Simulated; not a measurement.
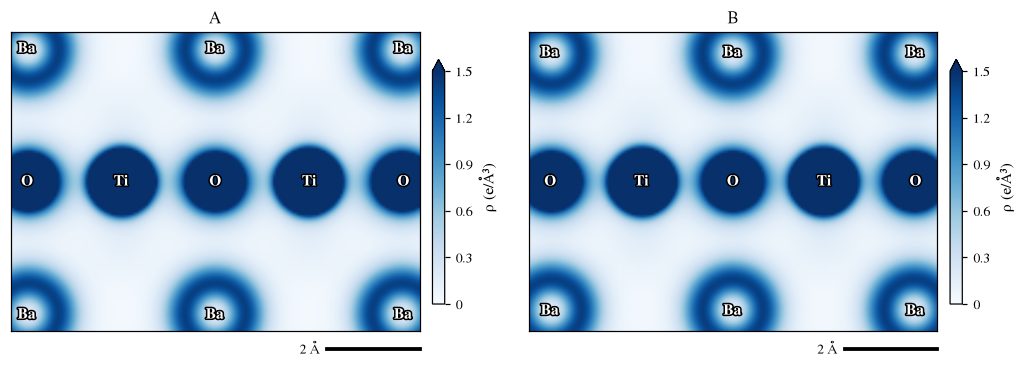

BaTiO3. The valence pseudo-density of two cells that differ in size, on the (011̄) plane of each (indices in the axes of the calculation cell), at one length scale and on one colour scale; one has 12.4 and the other 13.5 Å³ an atom.

Space group Pm-3m; started from the cubic perovskite prototype, which need not be the ambient phase; computed without spin polarisation.

Computed with DFT, r2SCAN, plane waves, PAW.

Core electrons are frozen (PAW), and the valence fields are smoothed inside the atomic spheres.

The larger cell:

```
Ba Ti O
1.0
     4.07398    0.00000    0.00000
     0.00000    4.07398    0.00000
     0.00000    0.00000    4.07398
Ba Ti O
1 1 3
Direct
  0.00000 0.00000 0.00000
  0.50000 0.50000 0.50000
  0.50000 0.50000 0.00000
  0.50000 0.00000 0.50000
  0.00000 0.50000 0.50000
```

The smaller cell: a = 3.954 Å, b = 3.954 Å, c = 3.954 Å, α = 90.00°, β = 90.00°, γ = 90.00°.

Q: Which is the denser cell? Describe the effect of the change.

A: Panel B is the smaller cell, by 9 % in volume. From the larger cell to the smaller, Ba–O goes from 2.88 to 2.80 Å, and the density at its midpoint from 0.17 to 0.21 e/Å³; Ti–O goes from 2.04 to 1.98 Å, and the density at its midpoint from 0.58 to 0.67 e/Å³; the pressure goes from −9 to 6 GPa; the Kohn–Sham gap goes from 2.0 eV to 2.2 eV.

Cost: of two timed runs behind this (r2SCAN single point; inputs of 5 atoms), the shorter took 2.5 s of wall time and the longer 2.6 s, on 2 threads of AMD EPYC 7R13 (Zen 3). Launch command: `dft run input.yaml --threads 2 --pin off --max-ram 29491MiB --backend cpu --events-out ev --progress --plain --runs-dir out`. The hosts were shared with other jobs. The program was a development build.
